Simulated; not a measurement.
Run report: Ti24O47, geometry relaxation (part 2 of 2)

Continued. System: Ti24O47 (defect cell, 71 atoms in the cell). Method: DFT, PBEsol, PAW, plane waves; cutoff 420 eV, 1×1×1 k-mesh, Fermi–Dirac smearing of 0.01 eV.

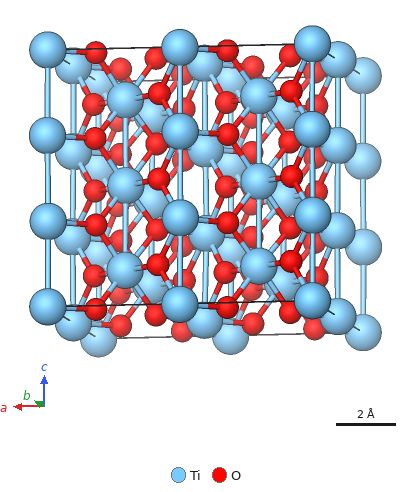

Fig. 1: The input geometry (ball-and-stick view of the cell of the calculation, seen at an oblique angle).

## Output, continued
```
SCF iter   1: F=—  HF=-85832.274861 eV  |F-HF|=—  |Δ(HF+E_count)|=         —  Δρ=1.02e-3  dr2=5.79e-3  ethr=6.75e-6  ⟨swp⟩=3.0  Hψ=698  notcnv=0  defer=53
preconditioner: auto → LDOS  [insulator: Δε(μ)=0.033 eV  Ē_g=9.588 eV  σ=0.010 eV  W_gap=0.67  n_scr=234 (ndim 8)  ℏωp=26.5 eV  f_vac=0.022  D(μ)=55.02/eV (n_scr^D=610)  ε∞_Penn≈8.6  β→1.0]
SCF iter   2: F=—  HF=-85832.274259 eV  |F-HF|=—  |Δ(HF+E_count)|=   6.02e-4  Δρ=4.67e-4  dr2=1.51e-3  ethr=1.02e-6  ⟨swp⟩=2.0  Hψ=602  notcnv=0  defer=53
SCF iter   3: F=—  HF=-85832.273762 eV  |F-HF|=—  |Δ(HF+E_count)|=   4.97e-4  Δρ=2.14e-4  dr2=4.25e-4  ethr=2.65e-7  ⟨swp⟩=2.0  Hψ=564  notcnv=0  defer=53
SCF iter   4: F=—  HF=-85832.273702 eV  |F-HF|=—  |Δ(HF+E_count)|=   6.03e-5  Δρ=1.01e-4  dr2=1.24e-4  ethr=7.45e-8  ⟨swp⟩=2.0  Hψ=478  notcnv=0  defer=53
SCF iter   5: F=—  HF=-85832.273750 eV  |F-HF|=—  |Δ(HF+E_count)|=   4.77e-5  Δρ=5.94e-5  dr2=5.55e-5  ethr=2.18e-8  ⟨swp⟩=2.0  Hψ=443  notcnv=0  defer=53
SCF iter   6: F=—  HF=-85832.274476 eV  |F-HF|=—  |Δ(HF+E_count)|=   7.27e-4  Δρ=4.36e-5  dr2=2.68e-5  ethr=9.75e-9  ⟨swp⟩=2.0  Hψ=315  notcnv=0  defer=53
SCF iter   7: F=—  HF=-85832.274474 eV  |F-HF|=—  |Δ(HF+E_count)|=   1.90e-6  Δρ=2.77e-5  dr2=1.04e-5  ethr=4.70e-9  ⟨swp⟩=2.0  Hψ=324  notcnv=0  defer=53
SCF iter   8: F=—  HF=-85832.274473 eV  |F-HF|=—  |Δ(HF+E_count)|=   7.51e-7  Δρ=1.76e-5  dr2=4.09e-6  ethr=1.83e-9  ⟨swp⟩=2.0  Hψ=447  notcnv=0  defer=53
SCF iter   9: F=—  HF=-85832.274473 eV  |F-HF|=—  |Δ(HF+E_count)|=   2.13e-7  Δρ=1.37e-5  dr2=2.40e-6  ethr=7.18e-10  ⟨swp⟩=2.0  Hψ=445  notcnv=0  defer=53
SCF iter  10: F=—  HF=-85832.274473 eV  |F-HF|=—  |Δ(HF+E_count)|=   1.73e-7  Δρ=9.64e-6  dr2=1.28e-6  ethr=4.21e-10  ⟨swp⟩=2.0  Hψ=445  notcnv=0  defer=53
SCF iter  11: F=—  HF=-85832.274473 eV  |F-HF|=—  |Δ(HF+E_count)|=   9.26e-8  Δρ=6.44e-6  dr2=5.39e-7  ethr=2.24e-10  ⟨swp⟩=2.0  Hψ=325  notcnv=0  defer=53
SCF iter  12: F=—  HF=-85832.274473 eV  |F-HF|=—  |Δ(HF+E_count)|=   4.94e-8  Δρ=4.07e-6  dr2=1.90e-7  ethr=9.46e-11  ⟨swp⟩=2.0  Hψ=445  notcnv=0  defer=53
SCF iter  13: F=-85832.274473 eV  HF=-85832.274473 eV  |F-HF|=8.06e-8  |Δ(HF+E_count)|=   8.86e-9  Δρ=2.67e-6  dr2=8.81e-8  ethr=1.75e-11  ⟨swp⟩=7.0  Hψ=1241  notcnv=0
SCF 14 converged in 13 iterations: F = -85832.274473 eV  dr2 = 8.81e-8
relax step  14: F+E_penalty+E_count = -85832.27447282 eV  Δ(F+E_penalty+E_count) = -4.231e-4 eV  max|allowed force component| = 1.667e-2 eV/Å  Δτ_max = 0.0131 Å  (13 SCF iters, accepted)
SCF converged after 13 iterations
Free energy (F): -85832.274473 eV
Harris-Foulkes:  -85832.274473 eV  (|F-HF|=8.06e-8)
Internal energy: -85832.255902 eV  (E = F + TS)
E sigma→0 (E₀):  -85832.265188 eV
Entropy (-TS):   -0.018570 eV (-0.262 meV/atom)
Fermi energy:    11.139128 eV
--- Per-component energies (eV) ---
  E_band       = -4690.297563
  E_kinetic    = 14770.928412
  E_local      = -37471.229372  (includes V_loc(G=0)·N_el)
  E_nonlocal   = 2367.198868
  E_hartree    = 14332.193934
  E_xc         = -5772.821617
  E_vxc        = -7347.878233  (∫ρ·V_xc dr)
  E_paw        = -31640.768284  (= ΣΔE_a)
  E_vpaw       = -5673.824336  (= ΣTr[D̂ρ^β])
  E_aug_tail   = 0.118119  (compensation charges beyond the density's cutoff)
  E_ewald      = -42422.879718
  E_core_change = 5.003755  (= ΣΔE_core)
  E_smearing   = -0.018570  (= −TS)
  E_closure    = 0.000000  (closes the sum)
  Σ components = -85832.274473   (vs F -85832.274473, Δ=0.00e0)
--- Forces (eV/Å), atoms counted from 1 ---
  atom   1  Ti    -0.00083685     0.00368195     0.00285911
  atom   2  Ti    -0.00353528     0.00106924     0.00305956
  atom   3  Ti     0.00346485     0.00552238    -0.00517795
  atom   4  Ti     0.00146492    -0.00252477     0.00120341
  atom   5  Ti     0.00362194     0.00196857     0.00176177
  atom   6  Ti    -0.00273306    -0.00297035    -0.00659537
  atom   7  Ti     0.00100371    -0.00231830    -0.00005744
  atom   8  Ti    -0.00253365     0.00339485     0.00441938
  atom   9  Ti    -0.00195675    -0.00173521     0.00016470
  atom  10  Ti    -0.00248438     0.00235981    -0.00151286
  atom  11  Ti    -0.00367797    -0.00751652     0.01094089
  atom  12  Ti     0.00523914     0.00497980    -0.00460413
  atom  13  Ti    -0.00276290    -0.00142582     0.00273356
  atom  14  Ti     0.00762130     0.00203948     0.00064088
  atom  15  Ti    -0.00380489    -0.00312168    -0.00135472
  atom  16  Ti    -0.00990905    -0.00858647    -0.01088162
  atom  17  Ti    -0.00723997     0.00331159    -0.00166998
  atom  18  Ti     0.00141658     0.01667265    -0.01247782
  atom  19  Ti    -0.00288892    -0.00677763    -0.00064059
  atom  20  Ti    -0.00250828     0.00125763    -0.00262683
  atom  21  Ti     0.00670236    -0.00302788    -0.00672755
  atom  22  Ti     0.00059558     0.00677846     0.00454846
  atom  23  Ti     0.00565964     0.00608459     0.00294253
  atom  24  Ti     0.00310442     0.00191749    -0.00487641
  atom  25  O      0.00152881     0.00040667    -0.00365979
  atom  26  O     -0.00388157     0.00195328     0.00148290
  atom  27  O     -0.00277339    -0.00641029     0.00160303
  atom  28  O     -0.00438289    -0.00163556     0.01103593
  atom  29  O      0.00208486     0.00267275     0.00727357
  atom  30  O      0.00192513    -0.00067461     0.00678523
  atom  31  O      0.00191087     0.00286393     0.01275036
  atom  32  O      0.00242851    -0.00132550     0.00411093
  atom  33  O      0.00066050    -0.00051628    -0.00473194
  atom  34  O     -0.00283821    -0.00252873    -0.00743804
  atom  35  O     -0.00028804     0.00127967    -0.00263011
  atom  36  O     -0.00435937    -0.00221899    -0.00034878
  atom  37  O      0.00761817     0.00175978     0.00136535
  atom  38  O      0.00134556     0.00230887    -0.00374992
  atom  39  O      0.00303813     0.00111678    -0.00213113
  atom  40  O      0.00088718     0.00175898    -0.00660122
  atom  41  O     -0.00157115     0.00008349     0.00680481
  atom  42  O     -0.00111708    -0.00186198     0.00644580
  atom  43  O      0.00145766     0.00071784    -0.00246363
  atom  44  O     -0.00335906    -0.00198007    -0.00201369
  atom  45  O      0.00282799     0.00319274     0.00383270
  atom  46  O      0.00188722     0.00051104     0.00642682
  atom  47  O      0.00434490     0.00118348    -0.00151605
  atom  48  O     -0.00320502    -0.00019538    -0.00054928
  atom  49  O      0.00156293     0.00321918    -0.00493839
  atom  50  O      0.00052872     0.00025645    -0.00283895
  atom  51  O     -0.00341242     0.00452610     0.00227799
  atom  52  O      0.00146554     0.00078498     0.00472763
  atom  53  O      0.00084091    -0.00014845     0.00970638
  atom  54  O     -0.00040354    -0.01088302     0.00159473
  atom  55  O     -0.00410458    -0.00693936    -0.00828633
  atom  56  O     -0.00979043     0.00257739     0.01195391
  atom  57  O      0.00115381    -0.00073104    -0.00501723
  atom  58  O      0.00123303     0.00038105    -0.00094296
  atom  59  O      0.00097093    -0.00294790     0.00079605
  atom  60  O     -0.00117965     0.00295767    -0.00186554
  atom  61  O      0.00154216     0.00644442    -0.00057109
  atom  62  O      0.00193626     0.00031964    -0.00364819
  atom  63  O      0.00964915    -0.00898172    -0.00130508
  atom  64  O      0.00122384     0.00173398    -0.00333939
  atom  65  O     -0.00030958    -0.01425644     0.00286892
  atom  66  O     -0.00080460     0.00187903    -0.00481046
  atom  67  O     -0.00272261    -0.00664217     0.00123897
  atom  68  O      0.00285554    -0.00169862    -0.00350629
  atom  69  O      0.00102571    -0.00014095    -0.00333222
  atom  70  O      0.00164801     0.00214597    -0.00082164
  atom  71  O     -0.00411656     0.00264836     0.00191636
  max |Σ_I F_I| component: 1.52e-5 eV/Å
--- Band table (eV) ---
  k-point 0: bands = ["-47.4188", "-47.3978", "-47.3950", "-47.3920", "-47.3722", "-47.3605", "-47.3584", "-47.3565", "-47.3553", "-47.3540", ... 146 levels left out ..., "4.2156", "4.2229", "4.2563", "4.2744", "4.2932", "4.3233", "4.3562", "4.3754", "4.3919", "4.4497", "4.4635", "4.4806", "4.4965", "4.5340", "4.5644", "4.5749", "4.6269", "4.6516", "4.7034", "4.7511", "4.7751", "4.8073", "4.8244", "4.8489", "4.8550", "4.8782", "4.9014", "4.9179", "4.9480",
      "4.9597", "4.9784", "5.0550", "5.0648", "5.0867", "5.1669", "5.1855", "5.2242", "5.2541", "5.3038", "5.3216", "5.3474", "5.3979", "5.4443", "5.4615", "5.5281", "5.6676", "5.7100", "5.7270", "5.7679", "5.8430", "5.8605", "5.8948", "5.9292", "5.9540", "6.0181", "6.0556", "6.0796", "6.1333", "6.1574", "6.2005", "6.2384", "6.2741", "6.2801", "6.2973", "6.3180", "6.3423", "6.4010", "6.4179", "6.4639",
      "6.5029", "6.5247", "6.5457", "6.6101", "6.6190", "6.6681", "6.7031", "6.7384", "6.7973", "6.8459", "6.8543", "6.8837", "6.9368", "6.9810", "7.0152", "7.0374", "7.0810", "7.1047", "7.1345", "7.1386", "7.1982", "7.2102", "7.2475", "7.2695", "7.2880", "7.3218", "7.3424", "7.3652", "7.3777", "7.4313", "7.4500", "7.4777", "7.5012", "7.5316", "7.5681", "7.5835", "7.6132", "7.6522", "7.6906", "7.7054",
      "7.7267", "7.7881", "7.8070", "7.8697", "7.8812", "7.9534", "7.9710", "8.0053", "8.0890", "8.1052", "8.1274", "8.2205", "8.2632", "8.2763", "8.3190", "8.3824", "8.4738", "8.4982", "8.7936", "11.1234", "11.1550", "11.2017", "11.2318", "11.2839", "11.3393", "11.3924", "11.4642", "11.4739", "11.5066", "11.5371", "11.5475", "11.5613", "11.6093", "11.6231", "11.6534", "11.7148", "11.7214", "11.7548", "11.8107", "11.8262",
      "11.8617", "11.8656", "11.8799", "11.9030", "11.9515", "11.9708", "11.9947", "12.0124", "12.0682", "12.0965", "12.1063", "12.1248", "12.1508", "12.1962", "12.2326", "12.2513", "12.2750", "12.2935", "12.3233", "12.3375", "12.3878", "12.3934", "12.4105", "12.4216", "12.4563", "12.4711", "12.4874", "12.5026", "12.5114", "12.5347", "12.5550", "12.6009", "12.6500", "12.7033", "12.7108", "12.7530", "12.8041", "12.8259", "12.8545", "12.8935",
      "12.9065", "12.9625", "13.0084", "13.0405", "13.0926", "13.1193", "13.1257", "13.1639", "13.1704", "13.2124", "13.2984"]
--- Relaxed structure (14 steps of the walk, 12 accepted, 0 SCFs on fresh bases) ---
  F+E_penalty+E_count = -85832.27447282 eV   max|allowed force component| = 1.667e-2 eV/Å
  atoms:
    - { symbol: Ti, position: [0.9913029846594256, 1.0096549401479484, 1.0003609951214547] }
    - { symbol: Ti, position: [1.0041710239566919, -0.011485336518567186, 0.329766872667558] }
    - { symbol: Ti, position: [0.011727508081158371, -0.0039336086281368384, 0.6710166964226627] }
    - { symbol: Ti, position: [1.0003399157128723, 0.49937240760719215, 0.9996957492900765] }
    - { symbol: Ti, position: [-0.001195103774746987, 0.5009497341416157, 0.3331817083674263] }
    - { symbol: Ti, position: [0.9998313477060394, 0.5023332481827342, 0.6659645208229963] }
    - { symbol: Ti, position: [0.5013893196588356, 0.0004965327281017027, 1.000901734707454] }
    - { symbol: Ti, position: [0.4985608711160984, 1.0007926473283857, 0.3346586301267381] }
    - { symbol: Ti, position: [0.4995731245078837, 0.001920168434860806, 0.6673835513454831] }
    - { symbol: Ti, position: [0.5114598424226244, 0.48917982732628995, 1.0003986029221925] }
    - { symbol: Ti, position: [0.48175737125946794, 0.5173321897213322, 0.31292981157848226] }
    - { symbol: Ti, position: [0.4832474425888268, 0.5186321668083604, 0.6878041900013264] }
    - { symbol: Ti, position: [0.24739307531260257, 0.2475388427088809, 0.1671565564362309] }
    - { symbol: Ti, position: [0.24960449611299723, 0.25219639341329514, 0.49863378936228625] }
    - { symbol: Ti, position: [0.2530774929742588, 0.25355535669192725, 0.8339506095457041] }
    - { symbol: Ti, position: [0.2439628042097526, 0.7554321879746345, 0.16567193700655797] }
    - { symbol: Ti, position: [0.2531891217349538, 0.7474926149802518, 0.5007918239058521] }
    - { symbol: Ti, position: [0.24542594963743405, 0.7567104111658907, 0.8361305646832623] }
    - { symbol: Ti, position: [0.7488752229536606, 0.25047822545415455, 0.16907130829841224] }
    - { symbol: Ti, position: [0.7725540723118234, 0.22805250148948927, 0.5004833338042436] }
    - { symbol: Ti, position: [0.7502570409493244, 0.25194650754437453, 0.8318628296614784] }
    - { symbol: Ti, position: [0.7471772065726178, 0.7475436958850725, 0.1665201368781909] }
    - { symbol: Ti, position: [0.7479432622552806, 0.7504284777028919, 0.5020019268851589] }
    - { symbol: Ti, position: [0.7531279281371851, 0.7535023962032412, 0.8335885088775636] }
    - { symbol: O, position: [0.1523326632431407, 0.15294892801509094, 0.9987939157717527] }
    - { symbol: O, position: [0.15565215213039318, 0.15039212910539448, 0.33394721228649343] }
    - { symbol: O, position: [0.15566693920227592, 0.15024043969444223, 0.6682336065764136] }
    - { symbol: O, position: [0.1496799082526578, 0.6547974554509338, 1.0002411876681447] }
    - { symbol: O, position: [0.154746410780989, 0.6509577881537987, 0.3330476493665385] }
    - { symbol: O, position: [0.1553707307109327, 0.6505149088405885, 0.667205484821664] }
    - { symbol: O, position: [0.6507447701792052, 0.1562900272170942, -7.547165783913524e-5] }
    - { symbol: O, position: [0.6490602731423054, 0.15851902093421166, 0.3399635212915866] }
    - { symbol: O, position: [0.6490301540129177, 0.15868954890594933, 0.6614284510882035] }
    - { symbol: O, position: [0.6550710723489289, 0.6491174937910469, 0.0003009910465775376] }
    - { symbol: O, position: [0.6512696162460975, 0.6457564311395066, 0.3360952576504132] }
    - { symbol: O, position: [0.6513424537616472, 0.6476098328826936, 0.664724286022628] }
    - { symbol: O, position: [0.35151413092764283, 0.3456722404088062, 1.0005097339382074] }
    - { symbol: O, position: [0.3529738057494237, 0.3493117618015664, 0.33618316090778294] }
    - { symbol: O, position: [0.35481296814389, 0.3492470482628831, 0.6648173587794811] }
    - { symbol: O, position: [0.34585148921406933, 0.8510066509942933, 0.0005872949890591203] }
    - { symbol: O, position: [0.35019219198037166, 0.8451931993334112, 0.33348709860651826] }
    - { symbol: O, position: [0.34962321870527713, 0.8458947347154913, 0.6676389373089161] }
    - { symbol: O, position: [0.844370723879377, 0.34990056000431446, 0.0008762734820439967] }
    - { symbol: O, position: [0.8419615427508267, 0.35155917991268354, 0.33949401145277724] }
    - { symbol: O, position: [0.8421245378023393, 0.3515242337950179, 0.6607730245904448] }
    - { symbol: O, position: [0.8477120522065567, 0.8482632840927093, 0.0020468301432351663] }
    - { symbol: O, position: [0.8503711040256458, 0.8449221145144993, 0.3326532655875909] }
    - { symbol: O, position: [0.8502255458689413, 0.8450490618220557, 0.6667104552554378] }
    - { symbol: O, position: [0.09797195082565972, 0.40034165906728736, 0.16751347635845498] }
    - { symbol: O, position: [0.09834302625576125, 0.3999482801777638, 0.5009945852957047] }
    - { symbol: O, position: [0.09873525601716734, 0.40116582873213924, 0.8330459601125202] }
    - { symbol: O, position: [0.09872563475752504, 0.9047463832305622, 0.16374781894651505] }
    - { symbol: O, position: [0.1021861464671227, 0.8984916778917511, 0.5002932190627793] }
    - { symbol: O, position: [0.09594116281174228, 0.9019799420266417, 0.8369472552717248] }
    - { symbol: O, position: [0.5947272333459235, 0.40231991126097677, 0.1742658031265982] }
    - { symbol: O, position: [0.5985635182119645, 0.40602654626018586, 0.8265351058075879] }
    - { symbol: O, position: [0.5994497237655376, 0.9018657832323055, 0.16788148694011057] }
    - { symbol: O, position: [0.6006462862181688, 0.9022285137421128, 0.49996683637003975] }
    - { symbol: O, position: [0.6002349589302921, 0.9026232395155055, 0.8333865295846362] }
    - { symbol: O, position: [0.4037364181724216, 0.0974855755071362, 0.1675017006449694] }
    - { symbol: O, position: [0.40144424715589705, 0.09488396836570885, 0.5008299908112915] }
    - { symbol: O, position: [0.40354658321674053, 0.0971120018253359, 0.8334462733299037] }
    - { symbol: O, position: [0.39750018306845397, 0.6009059697470674, 0.1551305083342219] }
    - { symbol: O, position: [0.4105448267388172, 0.5900152338359964, 0.500447250479224] }
    - { symbol: O, position: [0.3999522879033395, 0.6032565366787199, 0.8455451148681986] }
    - { symbol: O, position: [0.9014460127758724, 0.10083789260107982, 0.17155155313498263] }
    - { symbol: O, position: [0.9092011730246764, 0.09177620052298582, 0.5003559112626192] }
    - { symbol: O, position: [0.8997429524709196, 0.09915995274870071, 0.8292894630988208] }
    - { symbol: O, position: [0.9034743202094521, 0.5970234361715016, 0.1675297240777417] }
    - { symbol: O, position: [0.9055806162547463, 0.5990872357186614, 0.5000111550063806] }
    - { symbol: O, position: [0.9031877050788769, 0.5969366288571706, 0.8333643523821123] }
--- Löwdin populations: 71 sites ---
  site symbol       q [e]
     0     Ti     10.6956
     1     Ti     10.6907
     2     Ti     10.6905
     3     Ti     10.6682
     4     Ti     10.6739
     5     Ti     10.6729
     6     Ti     10.6685
     7     Ti     10.6730
     8     Ti     10.6739
     9     Ti     10.7316
    10     Ti     10.7362
    11     Ti     10.7362
    12     Ti     10.6784
    13     Ti     10.6864
    14     Ti     10.6780
    15     Ti     10.6924
    16     Ti     10.6915
    17     Ti     10.6921
    18     Ti     10.6796
    19     Ti     10.7124
    20     Ti     10.6799
    21     Ti     10.6780
    22     Ti     10.6865
    23     Ti     10.6784
    24      O      6.6234
    25      O      6.6286
    26      O      6.6312
    27      O      6.6162
    28      O      6.6392
    29      O      6.6400
    30      O      6.6359
    31      O      6.6472
    32      O      6.6472
    33      O      6.6344
    34      O      6.6572
    35      O      6.6493
    36      O      6.6351
    37      O      6.6497
    38      O      6.6573
    39      O      6.6158
    40      O      6.6397
    41      O      6.6390
    42      O      6.6358
    43      O      6.6467
    44      O      6.6470
    45      O      6.6232
    46      O      6.6313
    47      O      6.6293
    48      O      6.6399
    49      O      6.6392
    50      O      6.6397
    51      O      6.5982
    52      O      6.6207
    53      O      6.5982
    54      O      6.6048
    55      O      6.6047
    56      O      6.6399
    57      O      6.6392
    58      O      6.6400
    59      O      6.6276
    60      O      6.6236
    61      O      6.6269
    62      O      6.5479
    63      O      6.6562
    64      O      6.5478
    65      O      6.6274
    66      O      6.5792
    67      O      6.6273
    68      O      6.6270
    69      O      6.6236
    70      O      6.6276
  spilling = 0.003419 (of n_electrons = 570.000000)
```

## Summary

```tsv
quantity	value
outcome	converged
electrons treated	570
free energy	−85832.2745 eV
Fermi energy	11.139 eV
largest force (length of the vector) at the end	0.021 eV/Å
hardware	7 threads of Arm Neoverse-V2, 14 GiB of memory available, shared host
wall time	3.3 min (CPU time 20 min)
peak memory	1.8 GiB
```

## Remarks

The k-point mesh may be coarse for a cell of this size, so the results may not be converged.
